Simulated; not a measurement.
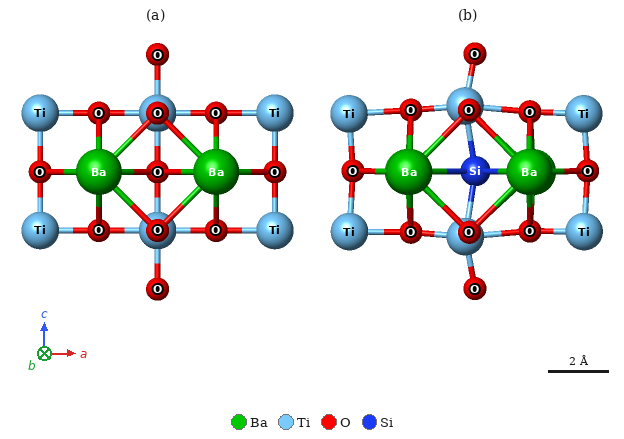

Left: perfect BaTiO$_{3}$. Right: the same region with one point defect, after relaxing the atoms in a supercell of 40 sites. The picture is a ball-and-stick view of the atoms within 4.6 Å of one point, in a slice 4.2 Å thick across the line of sight, seen along the b axis.

Theory: DFT, PBEsol, PAW, plane waves. Settings: plane-wave cutoff 420 eV; k-point mesh 1 × 1 × 1; mesh shifted by (0.25, 0.25, 0.25); collinear spin. Fermi-Dirac smearing of 0.01 eV. The axes drawn are those of the host's conventional cell.

Q: Which defect is it?

A: An oxygen atom is replaced by silicon.

The charge state of the cell is 0.

Q: How does the lattice respond?

A: In the host the O atom has 2 Ti at 1.99 Å; the Si atom ends with 2 Ti at 2.26 to 2.27 Å. Of the host's atoms, a titanium atom moves furthest from its site, by 0.32 Å. The Si atom itself moves about 0.28 Å from where it was put, the exact value depending on how a shift of the host is counted. The cell's net moment is 2.00 μB.

Limits of the set-up: the periodic images lie only 7.9 Å apart, so the values are limited by the cell's size.

Run time: a run of the calculation behind this (40 atoms in its input, 2 SCF iterations) took 10 s of wall time on one NVIDIA GB200 GPU, with 8 threads of Arm Neoverse V2. The machine was shared with other jobs. The program was a development build.
